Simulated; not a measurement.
**Run report: LaRu$_{2}$ (charge +6), single-point calculation (part 2 of 2)**

LaRu$_{2}$ (defect cell, 24 atoms in the cell, total charge +6); DFT, PBE, plane waves, PAW, no spin polarisation; cutoff 420 eV, 3×3×3 k-mesh, Gaussian smearing of 0.05 eV. Some settings of this run were made unusual or wrong on purpose.

Geometry of the input (Å; fractional positions):
```
0.0000  -7.7110  0.0000
7.7110  0.0000  0.0000
0.0000  0.0000  7.7110
Ru 0.7972  0.1987  0.6987
La 0.2477  0.7519  0.7341
La 0.7658  0.7512  0.2511
La 0.2477  0.2342  0.2519
La 0.0097  -0.0090  0.4909
La 0.5178  0.4803  0.5318
La -0.0328  0.4799  -0.0201
La 0.5178  0.0319  -0.0197
La 0.3511  0.6494  0.1493
Ru 0.8574  0.1385  0.1143
Ru 0.3894  0.1421  0.6422
Ru 0.8575  0.6145  0.6384
Ru 0.1147  0.6087  0.3841
Ru 0.6413  0.1265  0.3882
Ru 0.1111  0.1280  0.8609
Ru 0.6210  0.6287  0.8785
Ru 0.3909  0.8890  0.3889
Ru 0.8717  0.3651  0.3940
Ru 0.3719  0.3813  0.8812
Ru 0.8717  0.8940  0.8649
Ru 0.1145  0.8843  0.1086
Ru 0.6208  0.3787  0.1286
Ru 0.1109  0.3611  0.6279
Ru 0.6412  0.8884  0.6264
```

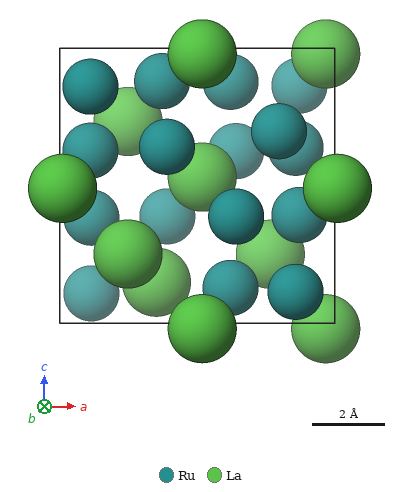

The structure as given in the input (spheres-only view of the cell of the calculation, along the b axis). An atom can appear more than once, as a periodic image.

Output, continued
```
  k-point 1: bands = ["-54.7697", "-54.7165", "-54.7129", "-54.7013", "-54.6604", "-54.6577", "-54.6254", "-54.4561", "-54.4551", "-54.4393", "-54.3675", "-54.3314", "-54.3270", "-54.3012", "-54.2918", "-54.2879", "-25.2288", "-25.0906", "-25.0520", "-24.9879", "-24.9732", "-24.8782", "-24.8222", "-24.8026", "-24.7337", "-24.7120", "-24.6799", "-24.6723", "-24.6370", "-24.6332", "-24.6065", "-24.5926", "-24.5770", "-24.5705", "-24.5657", "-24.5589", "-24.5447", "-24.5238", "-24.4918", "-24.4645",
      "-24.4332", "-24.4293", "-24.4211", "-24.4016", "-24.3788", "-24.3670", "-24.3620", "-24.3456", "-24.3357", "-24.2956", "-24.2909", "-24.2685", "-24.2662", "-24.2590", "-24.2556", "-24.2366", "-24.2256", "-24.2212", "-24.2139", "-24.2105", "-24.2021", "-24.1983", "-24.1925", "-24.1575", "-13.8637", "-13.7982", "-13.7639", "-13.5139", "-13.5034", "-13.4853", "-13.4035", "-13.3768", "1.4237", "1.4866", "1.6458", "1.7918", "1.9263", "1.9774", "2.0178", "2.0627",
      "2.1062", "2.2554", "2.4060", "2.4400", "2.5219", "2.6159", "2.6564", "2.7793", "2.8254", "2.8370", "2.8983", "2.9182", "3.0050", "3.0389", "3.2375", "3.2598", "12.3597", "13.2242", "13.5158", "13.5728", "13.7345", "13.7946", "13.8383", "13.8703", "14.0666", "14.1037", "14.2852", "14.3289", "14.3538", "14.4819", "14.5297", "14.6250", "14.6594", "14.7224", "14.7548", "14.7924", "14.8527", "14.8730", "14.9169", "14.9629",
      "14.9949", "15.0785", "15.1282", "15.1722", "15.2366", "15.2617", "15.3611", "15.4309", "15.4663", "15.5501", "15.5991", "15.7247", "15.7373", "15.8218", "15.8532", "15.8857", "15.9483", "15.9772", "16.0027", "16.0262", "16.1107", "16.1473", "16.2006", "16.2145", "16.2535", "16.3022", "16.4277", "16.4518", "16.5654", "16.5902", "16.6830", "16.7737", "16.8407", "16.9445", "16.9765", "17.0331", "17.1001", "17.1457", "17.1630", "17.2082",
      "17.2392", "17.3141", "17.3498", "17.3690", "17.4438", "17.4925", "17.6326", "17.6589", "17.6779", "17.7015", "17.7858", "17.8197", "17.8938", "17.9656", "17.9894", "18.0770", "18.1524", "18.3694", "18.4118", "18.5084", "18.6138", "18.8275", "18.8399", "18.8935", "18.9368", "19.0846", "19.1832", "19.3021", "19.5437", "19.5473", "19.6860", "19.8902", "19.9107", "20.0080", "20.0758", "20.1206", "20.2386", "20.2791", "20.3501", "20.3808",
      "20.4282", "20.4867", "20.5497"]
  k-point 2: bands = ["-54.7697", "-54.7166", "-54.7129", "-54.7013", "-54.6605", "-54.6577", "-54.6254", "-54.4561", "-54.4551", "-54.4393", "-54.3675", "-54.3314", "-54.3270", "-54.3012", "-54.2918", "-54.2879", "-25.2287", "-25.0908", "-25.0519", "-24.9883", "-24.9729", "-24.8781", "-24.8220", "-24.8028", "-24.7337", "-24.7120", "-24.6797", "-24.6723", "-24.6368", "-24.6336", "-24.6062", "-24.5928", "-24.5770", "-24.5707", "-24.5657", "-24.5592", "-24.5445", "-24.5238", "-24.4919", "-24.4645",
      "-24.4331", "-24.4292", "-24.4210", "-24.4017", "-24.3789", "-24.3669", "-24.3622", "-24.3456", "-24.3355", "-24.2955", "-24.2909", "-24.2685", "-24.2660", "-24.2592", "-24.2555", "-24.2367", "-24.2254", "-24.2212", "-24.2139", "-24.2106", "-24.2020", "-24.1983", "-24.1926", "-24.1575", "-13.8637", "-13.7984", "-13.7637", "-13.5138", "-13.5035", "-13.4854", "-13.4035", "-13.3768", "1.4240", "1.4863", "1.6456", "1.7919", "1.9264", "1.9775", "2.0177", "2.0627",
      "2.1061", "2.2555", "2.4061", "2.4399", "2.5220", "2.6159", "2.6565", "2.7794", "2.8253", "2.8370", "2.8983", "2.9182", "3.0050", "3.0389", "3.2377", "3.2596", "12.3598", "13.2240", "13.5154", "13.5727", "13.7353", "13.7945", "13.8384", "13.8706", "14.0664", "14.1031", "14.2849", "14.3289", "14.3536", "14.4818", "14.5305", "14.6249", "14.6592", "14.7226", "14.7550", "14.7918", "14.8533", "14.8729", "14.9165", "14.9635",
      "14.9950", "15.0788", "15.1285", "15.1724", "15.2366", "15.2617", "15.3621", "15.4316", "15.4662", "15.5507", "15.5991", "15.7251", "15.7373", "15.8217", "15.8527", "15.8856", "15.9479", "15.9768", "16.0020", "16.0254", "16.1110", "16.1467", "16.2003", "16.2145", "16.2530", "16.3020", "16.4279", "16.4524", "16.5653", "16.5908", "16.6830", "16.7738", "16.8412", "16.9454", "16.9757", "17.0330", "17.1000", "17.1451", "17.1628", "17.2081",
      "17.2378", "17.3145", "17.3501", "17.3691", "17.4443", "17.4926", "17.6332", "17.6585", "17.6773", "17.7010", "17.7858", "17.8175", "17.8936", "17.9658", "17.9896", "18.0780", "18.1531", "18.3697", "18.4116", "18.5092", "18.6138", "18.8272", "18.8399", "18.8932", "18.9372", "19.0851", "19.1839", "19.3017", "19.5443", "19.5472", "19.6867", "19.8902", "19.9103", "20.0082", "20.0757", "20.1201", "20.2390", "20.2797", "20.3500", "20.3808",
      "20.4278", "20.4870", "20.5498"]
  k-point 13: bands = ["-54.7690", "-54.7158", "-54.7142", "-54.7028", "-54.6596", "-54.6571", "-54.6254", "-54.4570", "-54.4545", "-54.4392", "-54.3674", "-54.3315", "-54.3271", "-54.3012", "-54.2918", "-54.2878", "-25.1975", "-25.1072", "-25.1018", "-24.9904", "-24.9793", "-24.8817", "-24.7716", "-24.7620", "-24.7436", "-24.7052", "-24.7009", "-24.6431", "-24.6375", "-24.6167", "-24.6081", "-24.6005", "-24.5986", "-24.5683", "-24.5673", "-24.5652", "-24.5448", "-24.5281", "-24.4843", "-24.4799",
      "-24.4671", "-24.4244", "-24.4234", "-24.3867", "-24.3779", "-24.3717", "-24.3602", "-24.3498", "-24.3471", "-24.2957", "-24.2843", "-24.2788", "-24.2679", "-24.2611", "-24.2554", "-24.2302", "-24.2273", "-24.2243", "-24.2099", "-24.2092", "-24.1956", "-24.1940", "-24.1881", "-24.1542", "-13.8487", "-13.7906", "-13.7791", "-13.5380", "-13.4877", "-13.4795", "-13.4200", "-13.3655", "1.4657", "1.4797", "1.7762", "1.7946", "1.8014", "1.9380", "2.0818", "2.0827",
      "2.1195", "2.2606", "2.2793", "2.2828", "2.5036", "2.6922", "2.6962", "2.8410", "2.8440", "2.8501", "2.8649", "2.9255", "3.0259", "3.0263", "3.2447", "3.2512", "12.8005", "13.1190", "13.1197", "13.4368", "13.6765", "13.7889", "13.8115", "13.9970", "14.0052", "14.0533", "14.2971", "14.3042", "14.4611", "14.4686", "14.6360", "14.6395", "14.7208", "14.7280", "14.7476", "14.8930", "14.9269", "14.9388", "15.0995", "15.1095",
      "15.1190", "15.1874", "15.3012", "15.3073", "15.3450", "15.3648", "15.4184", "15.4545", "15.5024", "15.5201", "15.6296", "15.6378", "15.6702", "15.7345", "15.7478", "15.8116", "15.8117", "15.9264", "15.9798", "16.0141", "16.0822", "16.0839", "16.1136", "16.1280", "16.2379", "16.3529", "16.3692", "16.4535", "16.4640", "16.5236", "16.5802", "16.7469", "16.7716", "16.7878", "16.9174", "16.9380", "16.9388", "16.9784", "16.9806", "17.1307",
      "17.1411", "17.1659", "17.3575", "17.4431", "17.4434", "17.5518", "17.5551", "17.5871", "17.6749", "17.6891", "17.7348", "17.7561", "17.8711", "17.8784", "17.9507", "17.9718", "18.2732", "18.3630", "18.3721", "18.5372", "18.6449", "18.6522", "19.1902", "19.2584", "19.2828", "19.3523", "19.5257", "19.5449", "19.5857", "19.6622", "19.6753", "19.6941", "19.7557", "20.0047", "20.0071", "20.0145", "20.3022", "20.3132", "20.3693", "20.4387",
      "20.4530", "20.5436", "20.5981"]
```

Outcome

```tsv
quantity	value
outcome	converged
electrons treated	338
free energy	−144166.0629 eV
Fermi energy	17.677 eV
gap on the k-point mesh	none (metallic)
largest force (length of the vector)	0.422 eV/Å
hardware	8 threads of Intel Xeon @ 2.50GHz (Skylake/Cascade Lake), 32 GiB of memory available, shared host
wall time	35 s (CPU time 4.4 min)
peak memory	3.8 GiB
```

Diagnosis

This input holds a deliberate fault: a charge that the system can't hold (`total_charge`). So large a charge makes the cell unphysical, and its energy depends on the uniform background. The run converged all the same; its numbers are those of the faulty input and shouldn't be used. The cell is charged and computed with a neutralising background, so its energy and pressure depend on the cell and aren't those of a real crystal.
